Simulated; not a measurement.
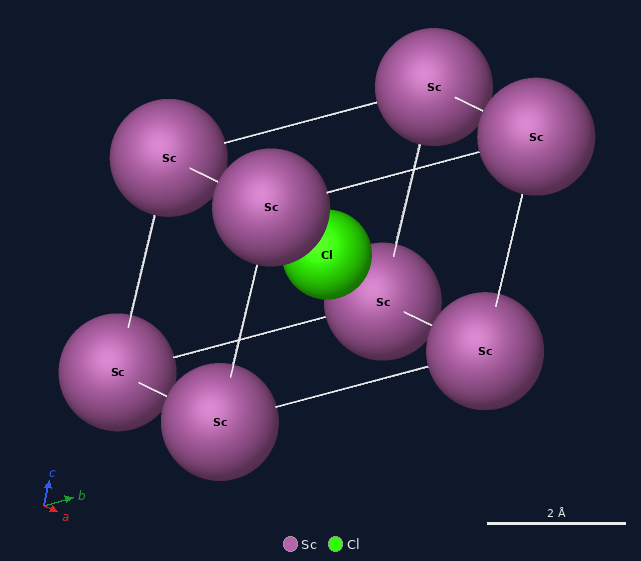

This spheres-only model is shown slightly off an axis. The edges of the simulation cell are marked.

```xyz
2
Lattice="0.0000 2.8995 2.8995 2.8995 0.0000 2.8995 2.8995 2.8995 0.0000" Properties=species:S:1:pos:R:3 pbc="T T T"
Sc    0.0000    0.0000    0.0000
Cl    2.8995    2.8995    2.8995
```

Theory: DFT, PAW plane waves, PBE. Numerical settings: E_cut = 420 eV, k-points on a 10×10×10 grid, Fermi-Dirac smearing of 0.1 eV, no spin polarisation.

State the Bader charges by element.

Answer. Sc +1.27 e; Cl -1.27 e.

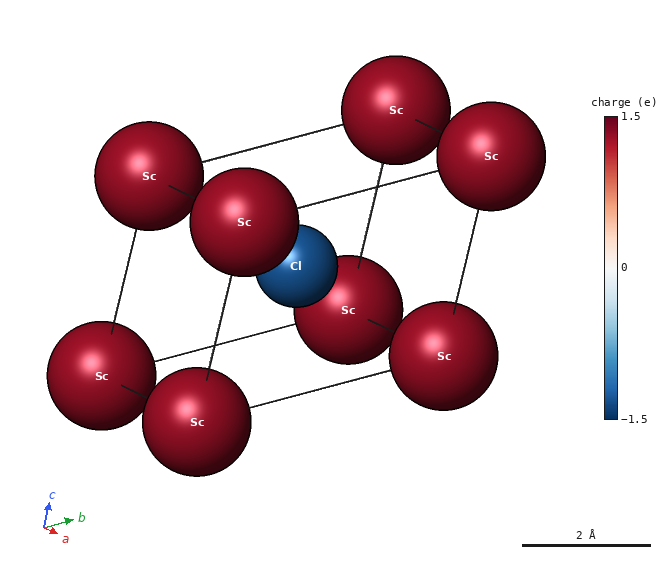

The atoms coloured by those charges.

The geometry is that of a generated cell, made by putting these elements into a known structure type (the compound may or may not exist in this form), without relaxation. It was run through an electronic-structure code as a DFT input.

At this level of theory the cell isn't at rest (stretched, at -8 GPa), so its distances can differ from those at equilibrium, the more so the softer the solid.

Cost: the run behind this (2 atoms in its input) took 29 s of wall time on one thread (processor not recorded). The program was a development build.
